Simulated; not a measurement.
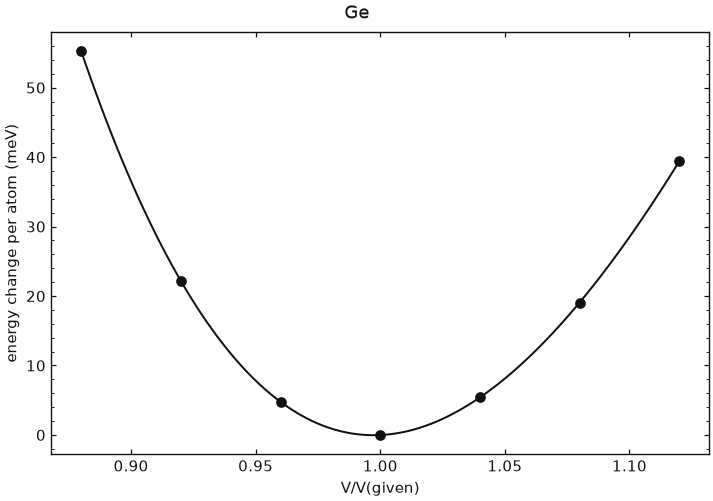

The picture above shows the energy change per atom against V/V(given) for Ge, space group P6/mmm (No. 191).

Starting cell:
```
Ge
1.0
     5.07038    0.00000    0.00000
    -2.53519    4.39108    0.00000
     0.00000    0.00000    2.90935
Ge
3
Direct
  0.00000 0.00000 0.00000
  0.33333 0.66667 0.50000
  0.66667 0.33333 0.50000
```

Method: plane-wave DFT, scalar-relativistic PAW made under PBE with cores redone for the functional, no dispersion; the given relaxed cell is scaled uniformly, energy at zero smearing counts from the unscaled cell, pressure at the given Fermi-Dirac smearing is positive in compression. Level: BLYP, no spin polarisation.

wave cutoff 420 eV; smearing width 0.1 eV; k mesh 8×8×12.

V(given) is 21.59 Å³/atom.

From this curve and the settings, what does the calculation give for the pressure at the same points?

The pressure falls from 7.90 GPa at V/V(given) 0.88 to −4.27 GPa at 1.12, and changes sign near 1.00.

```json
{"V/V(given)": "0.88", "pressure (GPa)": "7.90"}
{"V/V(given)": "0.92", "pressure (GPa)": "4.65"}
{"V/V(given)": "0.96", "pressure (GPa)": "2.04"}
{"V/V(given)": "1.00", "pressure (GPa)": "-0.07"}
{"V/V(given)": "1.04", "pressure (GPa)": "-1.77"}
{"V/V(given)": "1.08", "pressure (GPa)": "-3.15"}
{"V/V(given)": "1.12", "pressure (GPa)": "-4.27"}
```

Time and hardware: 6 timed runs behind this (BLYP equation of state; inputs of 3 atoms) took 6.9 to 11 s of wall time each (median 7.8 s), on 2 threads of Arm Neoverse N1. The hosts were shared, so the times are rough. The program was a development build.
